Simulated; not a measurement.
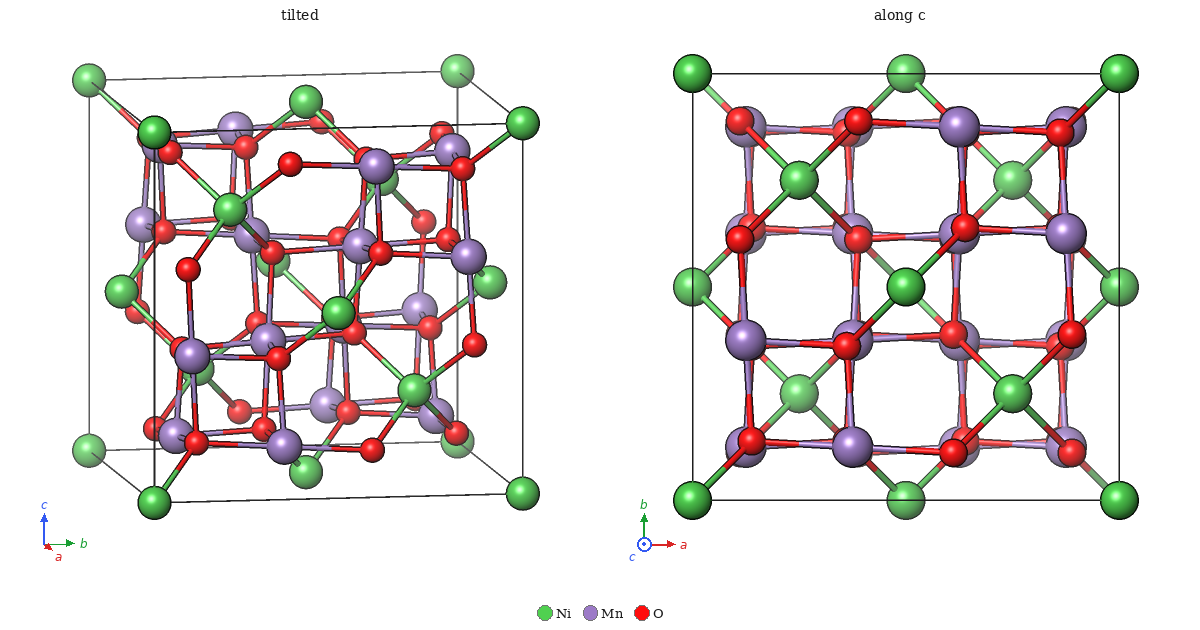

Ball-and-stick drawing of the structure, looking slightly off an axis and along the c axis. The edges of the conventional unit cell are marked. Cell: a = 7.82 Å, b = 7.82 Å, c = 7.82 Å, α = 90.00°, β = 90.00°, γ = 90.00°.

The picture shows a generated cell, made by putting these elements into a known structure type (the compound may or may not exist in this form); the geometry isn't optimised. It was run through an electronic-structure code as a DFT input.

Q: Caption:

A: The structure is one of Mn2NiO4. Its lattice is face-centred cubic, its space group Fd-3m (No. 227). This arrangement goes by the name spinel. One cell contains 16 Mn, 8 Ni, 32 O, 56 atoms in all. The Ni atoms are each bonded to four O in a tetrahedral arrangement at about 1.9 Å. Mn bonds to six O in a distorted octahedral arrangement at about 1.9 Å. O is linked to three Mn and one Ni in a distorted tetrahedral arrangement (about 1.9 Å to Mn, 1.9 Å to Ni). Some metal-metal contacts may not be counted. The bonds build a three-dimensional framework.

Theory: DFT, PAW plane waves, r2SCAN. Numerical settings: 500 eV cutoff, k-points about 0.17 Å⁻¹ apart, Gaussian smearing of 0.069 eV, no spin polarisation (a spin-restricted run, not always the ground state).

Q: Metal or not?

A: No gap: in this calculation bands cross the Fermi level.

Q: State the Bader charges by element.

A: Mn +1.66 e; Ni +1.05 e; O -1.09 e.

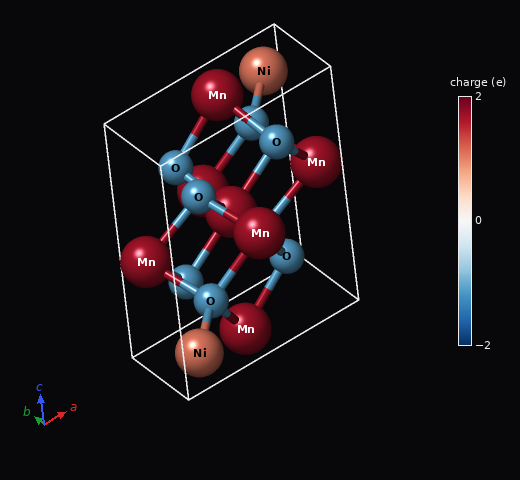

The atoms coloured by those charges. The run's cell of 14 atoms is drawn, so axes and origin can differ from the first picture.

Q: Is this the optimised geometry for these settings?

A: No. The largest force is 1.77 eV/Å, on O. The pressure is 27.8 GPa, so the cell would expand.

The run behind this (14 atoms in its input) took 4.3 min of wall time on one thread (processor not recorded). The program was a development build.
